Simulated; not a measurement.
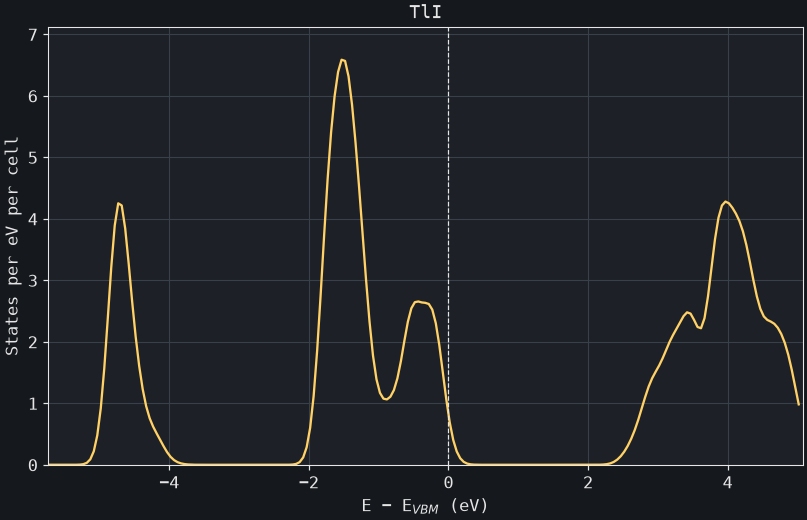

Density of states. Energies are counted from the top of the valence band. The curve is built from the levels of the k mesh with Gaussians 0.3 eV wide, which also blur the band edges.

Structure: TlI, space group I-4m2, 2 atoms in the cell, zincblende type, epitaxial (xy) strain +3.7%; a = 5.46 Å, b = 5.46 Å, c = 5.78 Å, α = 57.99°, β = 57.99°, γ = 64.01°.

Method: DFT, PBE, plane waves, PAW, no spin polarisation, 6×6×6 k mesh, 420 eV cutoff, Fermi-Dirac smearing of 0.02 eV.

Is there a gap at the Fermi level, and how wide?

Answer. There is a gap; over the k points computed it is 2.51 eV (indirect; the smallest direct gap is 2.74 eV).

Where is the tallest peak of the filled states in the window?

Answer. Within the window shown, the tallest peak of the filled states lies 1.5 eV under the valence-band top, at about 6.6 states per eV and cell.

How wide is the upper valence band?

Answer. The upper group of valence states starts about 1.8 eV under the valence-band top, with a gap beneath it; it holds about 6 electrons a cell.

Spin-orbit coupling is left out, which matters for Tl and I.

The PBE single point behind this (2 atoms in its input) needed 3.8 s of wall time on 4 threads (processor not recorded). The program was a development build.
